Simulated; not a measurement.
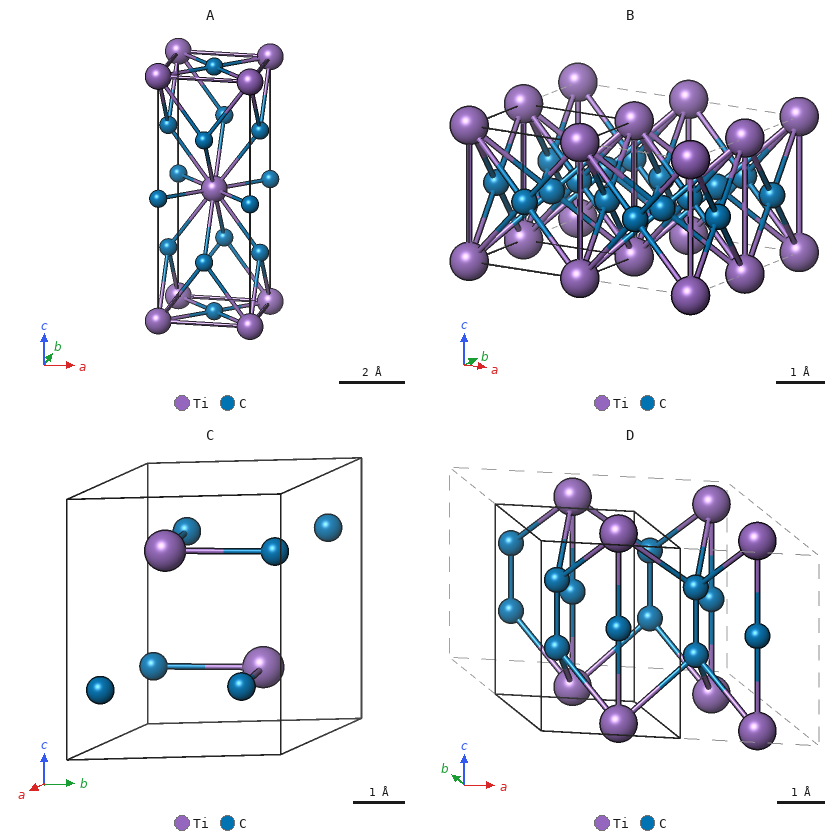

Four structures of TiC$_{3}$, each relaxed to rest (conventional cells in solid outline, small ones repeated, each panel with its own scale). Method: DFT PBE, scalar-relativistic, plane waves, PAW, without spin polarisation.

**Give the type and space group of each panel.**

A: 8 atoms a cell on a body-centred tetragonal lattice, I4/mmm; B: 4 atoms a cell on a primitive hexagonal lattice, P6/mmm; C: 8 atoms a cell on a primitive hexagonal lattice, P6_3/mmc; D: 4 atoms a cell on a primitive hexagonal lattice, P-6m2.

**Rank them by energy, lowest first.**

C, then D (+314 meV/atom), B (+476 meV/atom) and A (+815 meV/atom), energies at zero smearing.

**Collect the results in a table.**

| panel | structure | E − E(lowest) (meV/atom) | volume (Å³/atom) | gap (eV) |
| --- | --- | --- | --- | --- |
| C | P6_3/mmc | 0 | 10.1 | metal |
| D | P-6m2 | 314 | 8.6 | metal |
| B | P6/mmm | 476 | 7.8 | metal |
| A | I4/mmm | 815 | 8.4 | metal |

Some of these may be structure types tried for this composition rather than known phases, and the most stable form need not be among them. Gaps are taken on the k-mesh, the band path or extra points of each run.

Cost: 4 timed runs behind this (PBE cell relaxation; inputs of 4 to 8 atoms) needed 37 s to 1.9 min of wall time each, on one thread of Intel Xeon 6975P-C (Granite Rapids) or Intel Xeon at 2.7 GHz. Launch command: `dft run input.yaml --threads 1 --pin off --max-ram 2560MiB --backend cpu --events-out ev --progress --plain --runs-dir out`. The hosts were shared, and the program was a development build.
